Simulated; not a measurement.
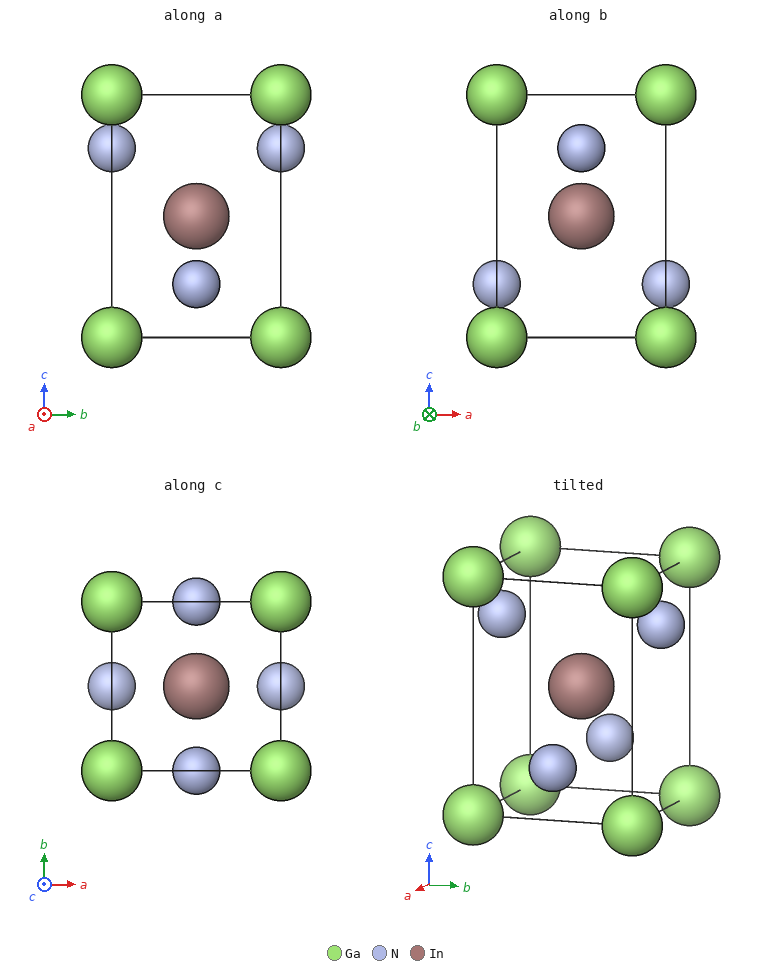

Drawn in the spheres-only manner and seen along the a axis, along the b axis, along the c axis and slightly off an axis. The conventional unit cell is drawn as a box.

Lattice parameters: a = 3.3400 Å, b = 3.3400 Å, c = 4.7918 Å, α = 90.000°, β = 90.000°, γ = 90.000°.

### Turn the picture into a CIF with its space group and independent sites, with free fractional coordinates to two decimals.

```cif
data_structure
_symmetry_space_group_name_H-M 'P -4 m 2'
_symmetry_Int_Tables_number 115
_cell_length_a 3.3400
_cell_length_b 3.3400
_cell_length_c 4.7918
_cell_angle_alpha 90.000
_cell_angle_beta 90.000
_cell_angle_gamma 90.000
_cell_volume 53.46
loop_
_atom_site_label
_atom_site_type_symbol
_atom_site_symmetry_multiplicity
_atom_site_Wyckoff_symbol
_atom_site_fract_x
_atom_site_fract_y
_atom_site_fract_z
_atom_site_occupancy
Ga1 Ga 1 a 0.00 0.00 0.00 1
N1 N 2 g 0.00 0.50 0.22 1
In1 In 1 c 0.50 0.50 0.50 1
```

The model was built from a structure type filled with these elements by a generator (whether the compound takes this form wasn't checked). Earlier steps of the study may have refined or changed the cell and positions. A calculation with the program used it as input.

Run time: the r2SCAN single point behind this (4 atoms in its input) took 11 s of wall time on 2 threads (processor not recorded). Command: `dft run input.yaml --threads 2 --pin off --max-ram 2211MiB --backend cpu --events-out ev --progress --plain --runs-dir out`. The program was a development build.
